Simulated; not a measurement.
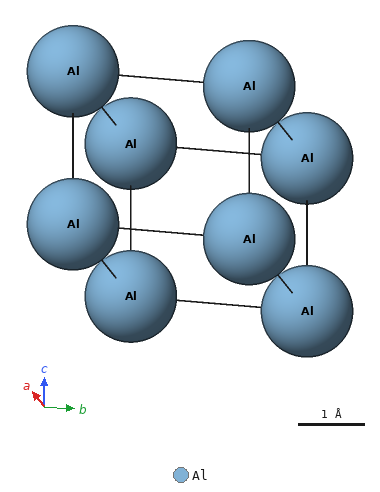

Figure 1. The input geometry (spheres-only view of the cell of the calculation, seen at an oblique angle).

# Al: geometry relaxation (part 1 of 2)

The run: geometry relaxation of Al (1 atom in the cell). Method and program: DFT, PBE, PAW with the program's default frozen-core files, scalar-relativistic, no spin polarisation.

The structure was built on a prototype by a generator; it need not be a known phase. It belongs to a series of runs on one base structure; here: cell relaxed at zero pressure.

## The input
```yaml
crystal:
  lattice:
    - [2.7615049113, 0.0, 0.0]
    - [-1.3807524557, 2.3915334059, 0.0]
    - [0.0, 0.0, 2.5958146166]
  atoms:
    - { symbol: Al, position: [0.0, 0.0, 0.0] }
kpoints:
  mp_grid: { grid: [16, 16, 15] }
scf:
  occupations: { method: fermi_dirac, width: 0.08 }
hamiltonian:
  xc: pbe
  pseudopotentials: { kind: paw }
output:
  forces: true
  stress: true
  write_density: true
  write_potential: true
  elf: true
  volumetric_format: npy
relax:
  f_tol: 0.005
  max_steps: 40
  cell: {}
```

Run as:
```bash
dft run input.yaml --threads 1 --pin off --max-ram 2048MiB --backend cpu --events-out ev --progress --plain --runs-dir out
```

## Output
```
Engine: dft, aarch64-unknown-linux-gnu
Pseudopotentials: kind: paw
Pseudopotential: Al, paw, valence charge 3, recommended cutoff 420 eV (normal), Al.paw
Functional definition: PBE
  parameter kappa = 0.804
  parameter beta = 0.06672455060314922
  exchange = pbe_x(kappa = kappa, mu = beta*pi^2/3)
  correlation = pbe_c(beta = beta)
Crystal: 1 atoms, lattice volume = 17.143 Å³
Basis set: ecut = 420 eV, 327 PW (Γ), exchange–correlation on 40×40×36 points (8 copies of the dense FFT grid, shifted against one another)
Bands: 6, of which v1, the nominal top of the filled ones, is band 2 counted from 1 (1 counted from 0)
Symmetry: 24 space group operations
Space group: P6/mmm (ITA 191), of the structure as read, at distance tolerance 2.6e-5 Å
k-points: 240 of 3840
Non-local potential: Al, projectors of the file, l = 0: 2, l = 1: 2, l = 2: 1
PAW form: soft (Blöchl's): semilocal exchange-correlation on the pseudo side does not see the compensation charge
PAW one-centre angular grid: Al, 110 points (default); XC on 64 Gauss nodes
Initial density: superposition of atomic densities (neutral atoms: chi_scale 0, normalization atom), corrected by the library's trained network
Initial wavefunctions: pseudopotential atomic-orbital guess
Functional: x = pbe(κ = 0.804, μ = 0.2195149727645171), c = pbe(β = 0.06672455060314922)
SCF iter   1: F=—  HF=-537.227501 eV  |F-HF|=—  |Δ(HF+E_count)|=         —  Δρ=2.15e-3  dr2=9.22e-4  ethr=1.77e-3  ⟨swp⟩=4.7  Hψ=12681  notcnv=0
preconditioner: auto → none  [metal: Δε(μ)=0.057 eV  Ē_g=12.944 eV  σ=0.080 eV  W_gap=0.18  n_scr=0 (ndim 8)  ℏωp=15.5 eV  f_vac=0.000  D(μ)=0.45/eV (n_scr^D=0)]
SCF iter   2: F=—  HF=-537.227275 eV  |F-HF|=—  |Δ(HF+E_count)|=   2.27e-4  Δρ=8.17e-4  dr2=1.21e-4  ethr=3.07e-5  ⟨swp⟩=1.0  Hψ=3361  notcnv=0
SCF iter   3: F=—  HF=-537.227250 eV  |F-HF|=—  |Δ(HF+E_count)|=   2.46e-5  Δρ=7.58e-5  dr2=7.30e-7  ethr=4.03e-6  ⟨swp⟩=1.0  Hψ=1409  notcnv=0
SCF iter   4: F=—  HF=-537.227282 eV  |F-HF|=—  |Δ(HF+E_count)|=   3.20e-5  Δρ=7.95e-6  dr2=6.86e-9  ethr=2.43e-8  ⟨swp⟩=1.9  Hψ=1759  notcnv=0
iter 5 did not close the SCF: its close was put off for the readings that it lacked (scf_convergence_deferred on its scf_iter line)
SCF iter   5: F=-537.227282 eV  HF=-537.227282 eV  |F-HF|=3.07e-12  |Δ(HF+E_count)|=   3.69e-9  Δρ=3.44e-7  dr2=1.63e-11  ethr=2.29e-10  ⟨swp⟩=1.1  Hψ=1421  notcnv=0
SCF iter   6: F=-537.227282 eV  HF=-537.227282 eV  |F-HF|=1.14e-13  |Δ(HF+E_count)|=  5.68e-12  Δρ=2.59e-8  dr2=4.64e-14  ethr=1.00e-12  ⟨swp⟩=2.9  Hψ=4608  notcnv=0
SCF 1 converged in 6 iterations: F = -537.227282 eV  dr2 = 4.64e-14
  greatest PAW one-centre occupation: 0.482 electrons in one spin orbital (limit 2), on the Al atom at site 0 (counted from 0), in its partial waves of l = 0
relax step   1: F+E_penalty+E_count = -537.22728221 eV  Δ(F+E_penalty+E_count) = +0.000e0 eV  max|allowed force component| = 0.000e0 eV/Å  Δτ_max = 0.0000 Å  P = +7.542 GPa  Ω = 17.143 Å³  (6 SCF iters, accepted)
Crystal: 1 atoms, lattice volume = 18.432 Å³
Basis set: ecut = 420 eV, 381 PW (Γ), exchange–correlation on 40×40×36 points (8 copies of the dense FFT grid, shifted against one another)
Initial density: handed on by an earlier stage of this run
Initial wavefunctions: those handed on with the density
iter 1 solved again at ethr=8.20e-5 eV; its pass at ethr=3.10e-3 eV (dr2=2.46e-3 eV) is discarded
SCF iter   1: F=—  HF=-537.283593 eV  |F-HF|=—  |Δ(HF+E_count)|=         —  Δρ=3.00e-3  dr2=2.38e-3  ethr=8.20e-5  ⟨swp⟩=1.0  Hψ=15169  notcnv=0
preconditioner: auto → none  [metal: Δε(μ)=0.046 eV  Ē_g=12.387 eV  σ=0.080 eV  W_gap=0.14  n_scr=0 (ndim 8)  ℏωp=15.0 eV  f_vac=0.000  D(μ)=0.46/eV (n_scr^D=0)]
SCF iter   2: F=—  HF=-537.282539 eV  |F-HF|=—  |Δ(HF+E_count)|=   1.05e-3  Δρ=1.05e-3  dr2=2.61e-4  ethr=7.92e-5  ⟨swp⟩=1.0  Hψ=1440  notcnv=0
SCF iter   3: F=—  HF=-537.282362 eV  |F-HF|=—  |Δ(HF+E_count)|=   1.77e-4  Δρ=1.05e-4  dr2=1.56e-6  ethr=8.70e-6  ⟨swp⟩=1.5  Hψ=1628  notcnv=0
SCF iter   4: F=—  HF=-537.282340 eV  |F-HF|=—  |Δ(HF+E_count)|=   2.13e-5  Δρ=7.03e-6  dr2=8.58e-9  ethr=3.33e-9  ⟨swp⟩=7.2  Hψ=4620  notcnv=0
SCF iter   5: F=-537.282340 eV  HF=-537.282340 eV  |F-HF|=4.79e-11  |Δ(HF+E_count)|=  6.38e-10  Δρ=8.79e-7  dr2=1.05e-10  ethr=2.86e-10  ⟨swp⟩=4.1  Hψ=4802  notcnv=0
SCF 2 converged in 5 iterations: F = -537.282340 eV  dr2 = 1.05e-10
  greatest PAW one-centre occupation: 0.474 electrons in one spin orbital (limit 2), on the Al atom at site 0 (counted from 0), in its partial waves of l = 0
relax step   2: F+E_penalty+E_count = -537.28234028 eV  Δ(F+E_penalty+E_count) = -5.506e-2 eV  max|allowed force component| = 0.000e0 eV/Å  Δτ_max = 0.0000 Å  P = +1.202 GPa  Ω = 18.432 Å³  energy of the carried Pulay correction = -4.405e-4 eV  (5 SCF iters, dr2 threshold 1.00e-7 eV, accepted)
Crystal: 1 atoms, lattice volume = 18.694 Å³
Basis set: ecut = 420 eV, 393 PW (Γ), exchange–correlation on 40×40×36 points (8 copies of the dense FFT grid, shifted against one another)
iter 1 solved again at ethr=1.42e-5 eV; its pass at ethr=3.10e-3 eV (dr2=4.27e-4 eV) is discarded
SCF iter   1: F=—  HF=-537.286748 eV  |F-HF|=—  |Δ(HF+E_count)|=         —  Δρ=1.22e-3  dr2=4.19e-4  ethr=1.42e-5  ⟨swp⟩=1.1  Hψ=14283  notcnv=0
preconditioner: auto → none  [metal: Δε(μ)=0.034 eV  Ē_g=12.278 eV  σ=0.080 eV  W_gap=0.11  n_scr=0 (ndim 8)  ℏωp=14.9 eV  f_vac=0.000  D(μ)=0.51/eV (n_scr^D=0)]
SCF iter   2: F=—  HF=-537.286608 eV  |F-HF|=—  |Δ(HF+E_count)|=   1.40e-4  Δρ=3.94e-4  dr2=4.18e-5  ethr=1.40e-5  ⟨swp⟩=1.0  Hψ=1440  notcnv=0
SCF iter   3: F=—  HF=-537.286565 eV  |F-HF|=—  |Δ(HF+E_count)|=   4.38e-5  Δρ=2.52e-5  dr2=7.98e-8  ethr=3.33e-9  ⟨swp⟩=5.9  Hψ=5664  notcnv=0
SCF iter   4: F=-537.286565 eV  HF=-537.286565 eV  |F-HF|=4.42e-10  |Δ(HF+E_count)|=   4.93e-8  Δρ=2.33e-6  dr2=1.28e-9  ethr=2.66e-9  ⟨swp⟩=6.1  Hψ=4182  notcnv=0
SCF 3 converged in 4 iterations: F = -537.286565 eV  dr2 = 1.28e-9
  greatest PAW one-centre occupation: 0.472 electrons in one spin orbital (limit 2), on the Al atom at site 0 (counted from 0), in its partial waves of l = 0
relax step   3: F+E_penalty+E_count = -537.28656457 eV  Δ(F+E_penalty+E_count) = -4.224e-3 eV  max|allowed force component| = 0.000e0 eV/Å  Δτ_max = 0.0000 Å  P = +0.193 GPa  Ω = 18.694 Å³  energy of the carried Pulay correction = -5.194e-4 eV  (4 SCF iters, dr2 threshold 1.00e-7 eV, accepted)
Crystal: 1 atoms, lattice volume = 18.726 Å³
iter 1 solved again at ethr=1.76e-5 eV; its pass at ethr=3.10e-3 eV (dr2=5.28e-4 eV) is discarded
SCF iter   1: F=—  HF=-537.287923 eV  |F-HF|=—  |Δ(HF+E_count)|=         —  Δρ=1.35e-3  dr2=5.21e-4  ethr=1.76e-5  ⟨swp⟩=1.0  Hψ=14180  notcnv=0
preconditioner: auto → none  [metal: Δε(μ)=0.019 eV  Ē_g=12.279 eV  σ=0.080 eV  W_gap=0.06  n_scr=0 (ndim 8)  ℏωp=14.9 eV  f_vac=0.000  D(μ)=0.53/eV (n_scr^D=2)]
SCF iter   2: F=—  HF=-537.287758 eV  |F-HF|=—  |Δ(HF+E_count)|=   1.65e-4  Δρ=4.28e-4  dr2=5.08e-5  ethr=1.74e-5  ⟨swp⟩=1.0  Hψ=1440  notcnv=0
SCF iter   3: F=—  HF=-537.287713 eV  |F-HF|=—  |Δ(HF+E_count)|=   4.50e-5  Δρ=1.94e-5  dr2=7.70e-8  ethr=3.33e-9  ⟨swp⟩=6.3  Hψ=5761  notcnv=0
SCF iter   4: F=-537.287713 eV  HF=-537.287713 eV  |F-HF|=3.70e-10  |Δ(HF+E_count)|=   1.45e-9  Δρ=2.65e-6  dr2=1.48e-9  ethr=2.57e-9  ⟨swp⟩=4.3  Hψ=5143  notcnv=0
SCF 4 converged in 4 iterations: F = -537.287713 eV  dr2 = 1.48e-9
  greatest PAW one-centre occupation: 0.471 electrons in one spin orbital (limit 2), on the Al atom at site 0 (counted from 0), in its partial waves of l = 0
relax step   4: F+E_penalty+E_count = -537.28771326 eV  Δ(F+E_penalty+E_count) = -1.149e-3 eV  max|allowed force component| = 0.000e0 eV/Å  Δτ_max = 0.0000 Å  P = +0.081 GPa  Ω = 18.726 Å³  energy of the carried Pulay correction = -5.186e-4 eV  (4 SCF iters, dr2 threshold 1.00e-7 eV, accepted)
Crystal: 1 atoms, lattice volume = 18.756 Å³
iter 1 solved again at ethr=4.06e-7 eV; its pass at ethr=3.10e-3 eV (dr2=1.22e-5 eV) is discarded
SCF iter   1: F=—  HF=-537.287767 eV  |F-HF|=—  |Δ(HF+E_count)|=         —  Δρ=2.04e-4  dr2=1.20e-5  ethr=4.06e-7  ⟨swp⟩=1.1  Hψ=13215  notcnv=0
preconditioner: auto → none  [metal: Δε(μ)=0.007 eV  Ē_g=12.267 eV  σ=0.080 eV  W_gap=0.02  n_scr=0 (ndim 8)  ℏωp=14.9 eV  f_vac=0.000  D(μ)=0.54/eV (n_scr^D=2)]
SCF iter   2: F=—  HF=-537.287735 eV  |F-HF|=—  |Δ(HF+E_count)|=   3.26e-5  Δρ=6.65e-5  dr2=1.21e-6  ethr=4.00e-7  ⟨swp⟩=1.0  Hψ=1440  notcnv=0
SCF iter   3: F=-537.287734 eV  HF=-537.287734 eV  |F-HF|=2.41e-10  |Δ(HF+E_count)|=   3.96e-7  Δρ=3.47e-6  dr2=2.04e-9  ethr=3.33e-9  ⟨swp⟩=5.1  Hψ=5330  notcnv=0
SCF 5 converged in 3 iterations: F = -537.287734 eV  dr2 = 2.04e-9
relax step   5: F+E_penalty+E_count = -537.28773417 eV  Δ(F+E_penalty+E_count) = -2.092e-5 eV  max|allowed force component| = 0.000e0 eV/Å  Δτ_max = 0.0000 Å  P = -0.019 GPa  Ω = 18.756 Å³  energy of the carried Pulay correction = -5.268e-4 eV  (3 SCF iters, dr2 threshold 1.00e-7 eV, accepted)
Basis set: ecut = 420 eV, 393 PW (Γ), exchange–correlation on 40×40×40 points (8 copies of the dense FFT grid, shifted against one another)
Initial wavefunctions: pseudopotential atomic-orbital guess (no wavefunctions were taken with the density)
iter 1 solved again at ethr=5.60e-8 eV; its pass at ethr=3.10e-3 eV (dr2=1.68e-6 eV) is discarded
SCF iter   1: F=—  HF=-537.288837 eV  |F-HF|=—  |Δ(HF+E_count)|=         —  Δρ=1.12e-4  dr2=2.30e-7  ethr=5.60e-8  ⟨swp⟩=2.4  Hψ=16782  notcnv=0
preconditioner: auto → none  [metal: Δε(μ)=0.008 eV  Ē_g=12.267 eV  σ=0.080 eV  W_gap=0.02  n_scr=0 (ndim 8)  ℏωp=14.9 eV  f_vac=0.000  D(μ)=0.54/eV (n_scr^D=2)]
SCF iter   2: F=—  HF=-537.288878 eV  |F-HF|=—  |Δ(HF+E_count)|=   4.07e-5  Δρ=5.72e-5  dr2=5.83e-8  ethr=7.66e-9  ⟨swp⟩=2.2  Hψ=1799  notcnv=0
SCF iter   3: F=—  HF=-537.288879 eV  |F-HF|=—  |Δ(HF+E_count)|=   9.35e-7  Δρ=2.28e-6  dr2=8.59e-10  ethr=1.94e-9  ⟨swp⟩=2.0  Hψ=1816  notcnv=0
SCF iter   4: F=—  HF=-537.288879 eV  |F-HF|=—  |Δ(HF+E_count)|=  2.73e-10  Δρ=3.77e-7  dr2=1.06e-11  ethr=2.86e-11  ⟨swp⟩=1.2  Hψ=1523  notcnv=0
SCF iter   5: F=-537.288879 eV  HF=-537.288879 eV  |F-HF|=1.25e-12  |Δ(HF+E_count)|=  2.52e-11  Δρ=9.23e-8  dr2=8.13e-13  ethr=1.00e-12  ⟨swp⟩=4.2  Hψ=3508  notcnv=0
SCF 6 converged in 5 iterations: F = -537.288879 eV  dr2 = 8.13e-13
relax step   6: F+E_penalty+E_count = -537.28887863 eV  Δ(F+E_penalty+E_count) = -1.144e-3 eV  max|allowed force component| = 0.000e0 eV/Å  Δτ_max = 0.0000 Å  P = +0.061 GPa  Ω = 18.756 Å³  stress off target by 1.45e-1 GPa  SCF on the basis re-selected at this cell (its energy is not comparable with the rows above)  (5 SCF iters)
basis re-selected at this cell: Δ(F+E_penalty+E_count) = -1.144e-3 eV, ΔP = +0.080 GPa vs the last step (what re-selecting the basis moved, of the pressure what is left beyond the Pulay correction that the steps carried, after the strain that the cell walked since its last selection, with what the two solves' SCF thresholds leave and, on support functions, any second-order correction that the steps lacked; it is no measure of the basis error at this ecutwfc). The dense FFT grid was sized anew with the basis: this SCF ran on 20×20×20 points, the steps before it on 20×20×18, so part of this shift can come from that change (see relax.cell in the input reference). This SCF's stress stands 1.45e-1 GPa from its target on what of the cell is left free (relax.cell.stress_tol is 5.00e-2 GPa) and its largest allowed force component is 0.00e0 eV/Å (relax.f_tol is 5.00e-3 eV/Å): not within both, so this SCF does not close the relaxation
Crystal: 1 atoms, lattice volume = 18.776 Å³
iter 1 solved again at ethr=1.10e-7 eV; its pass at ethr=3.10e-3 eV (dr2=3.29e-6 eV) is discarded
SCF iter   1: F=—  HF=-537.288845 eV  |F-HF|=—  |Δ(HF+E_count)|=         —  Δρ=1.06e-4  dr2=3.25e-6  ethr=1.10e-7  ⟨swp⟩=1.1  Hψ=13339  notcnv=0
preconditioner: auto → none  [metal: Δε(μ)=0.013 eV  Ē_g=12.257 eV  σ=0.080 eV  W_gap=0.04  n_scr=0 (ndim 8)  ℏωp=14.8 eV  f_vac=0.000  D(μ)=0.54/eV (n_scr^D=2)]
SCF iter   2: F=—  HF=-537.288883 eV  |F-HF|=—  |Δ(HF+E_count)|=   3.73e-5  Δρ=3.23e-5  dr2=2.87e-7  ethr=1.08e-7  ⟨swp⟩=1.0  Hψ=1440  notcnv=0
SCF iter   3: F=-537.288883 eV  HF=-537.288883 eV  |F-HF|=1.86e-10  |Δ(HF+E_count)|=   9.74e-8  Δρ=1.96e-6  dr2=4.76e-10  ethr=1.74e-9  ⟨swp⟩=6.5  Hψ=4311  notcnv=0
SCF 7 converged in 3 iterations: F = -537.288883 eV  dr2 = 4.76e-10
relax step   7: F+E_penalty+E_count = -537.28888251 eV  Δ(F+E_penalty+E_count) = -3.876e-6 eV  max|allowed force component| = 0.000e0 eV/Å  Δτ_max = 0.0000 Å  P = -0.003 GPa  Ω = 18.776 Å³  energy of the carried Pulay correction = -6.640e-6 eV  (3 SCF iters, dr2 threshold 5.23e-8 eV, accepted)
iter 1 solved again at ethr=4.15e-8 eV; its pass at ethr=3.10e-3 eV (dr2=1.24e-6 eV) is discarded
SCF iter   1: F=—  HF=-537.288851 eV  |F-HF|=—  |Δ(HF+E_count)|=         —  Δρ=3.56e-6  dr2=1.63e-9  ethr=4.15e-8  ⟨swp⟩=2.5  Hψ=16881  notcnv=0
SCF iter   2: F=—  HF=-537.288889 eV  |F-HF|=—  |Δ(HF+E_count)|=   3.86e-5  Δρ=1.38e-6  dr2=3.79e-10  ethr=5.45e-11  ⟨swp⟩=2.0  Hψ=1850  notcnv=0
SCF iter   3: F=—  HF=-537.288889 eV  |F-HF|=—  |Δ(HF+E_count)|=  6.13e-11  Δρ=6.45e-7  dr2=6.02e-11  ethr=1.26e-11  ⟨swp⟩=1.0  Hψ=1440  notcnv=0
SCF iter   4: F=-537.288889 eV  HF=-537.288889 eV  |F-HF|=1.71e-12  |Δ(HF+E_count)|=  1.06e-11  Δρ=1.18e-7  dr2=3.60e-12  ethr=1.00e-12  ⟨swp⟩=3.0  Hψ=4830  notcnv=0
SCF 8 converged in 4 iterations: F = -537.288889 eV  dr2 = 3.60e-12
relax step   8: F+E_penalty+E_count = -537.28888910 eV  Δ(F+E_penalty+E_count) = -6.596e-6 eV  max|allowed force component| = 0.000e0 eV/Å  Δτ_max = 0.0000 Å  P = -0.003 GPa  Ω = 18.776 Å³  stress off target by 6.08e-3 GPa  SCF on the basis re-selected at this cell (its energy is not comparable with the rows above)  (4 SCF iters)
```

Cost: the run behind this needed 13 s (wall time) on one thread of Arm Neoverse V1, with a peak memory of 0.3 GiB. The host was shared, so the time is rough. The program was a development build.
